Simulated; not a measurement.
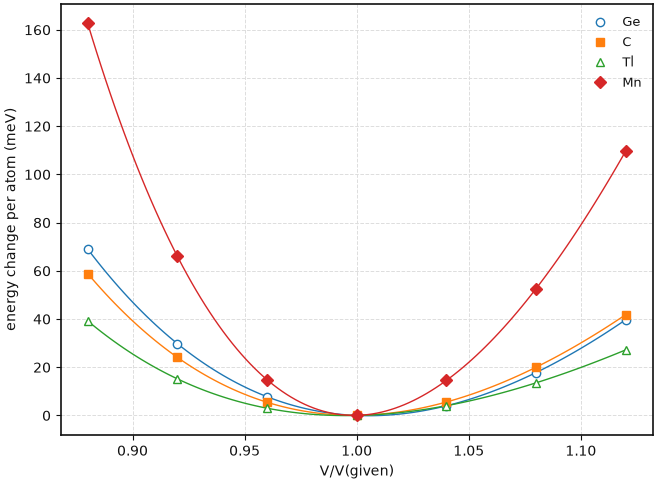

How it was computed, with an electronic-structure code: plane-wave DFT, scalar-relativistic PAW made under PBE with cores redone for the functional, no dispersion; the given relaxed cell is scaled uniformly, energy at zero smearing counts from the unscaled cell, pressure at the given Fermi-Dirac smearing is positive in compression. Level: revPBE, no spin polarisation.

wave cutoff 420 eV; smearing width 0.1 eV.

Caption: Energy change per atom against V/V(given), with one curve for each element, for C, Ge, Mn and Tl (all in space group Fm-3m (No. 225)).

Settings that differ: Ge: k mesh 14×14×14; C: k mesh 20×20×20; Tl: k mesh 12×12×12; Mn: k mesh 17×17×17; V(given) differs: Ge 19.93 Å³/atom, C 7.44 Å³/atom, Tl 32.88 Å³/atom, Mn 10.91 Å³/atom.

The fitted equilibrium volumes, smallest first, are C 7.43, Mn 10.90, Ge 20.03, Tl 32.72 Å³/atom. The fitted bulk moduli, smallest first, are Tl 22, Ge 58, C 147, Mn 269 GPa.

Caveats: held non-magnetic: a magnetic state may lie lower (Mn).

One of the inputs:
```
crystal:
  lattice:
    - [0.0, 2.4365454873, 2.4365454873]
    - [2.4365454873, 0.0, 2.4365454873]
    - [2.4365454873, 2.4365454873, 0.0]
  atoms:
    - { symbol: Tl, position: [0.0, 0.0, 0.0] }
hamiltonian:
  xc: revpbe
  pseudopotentials:
    kind: paw
    paw:
      Tl: "pseudopotentials/Tl.paw"
basis:
  ecutwfc: 420
  fft_grid_basis: typed
kpoints:
  mp_grid: { grid: [12, 12, 12], shift: [0, 0, 0] }
magnetization:
  spin_polarized: false
scf:
  occupations: { method: fermi_dirac, width: 0.1 }
  lower_state_search: "off"
output:
  stress: true
  write_density: true
  write_potential: true
  elf: true
  volumetric_format: npy
```

Timing: 28 timed runs behind this (revPBE equation of state) needed 0.47 to 1.5 s of wall time each (median 0.9 s), on 2 threads of Arm Neoverse V2 or Intel Xeon Platinum 8488C (Sapphire Rapids), where recorded. Launch command of the longest: `dft run input.yaml --threads 2 --pin off --max-ram 5120MiB --backend cpu --events-out ev --progress --plain --runs-dir out`. Some hosts were shared, so the times are rough. The program was a development build.
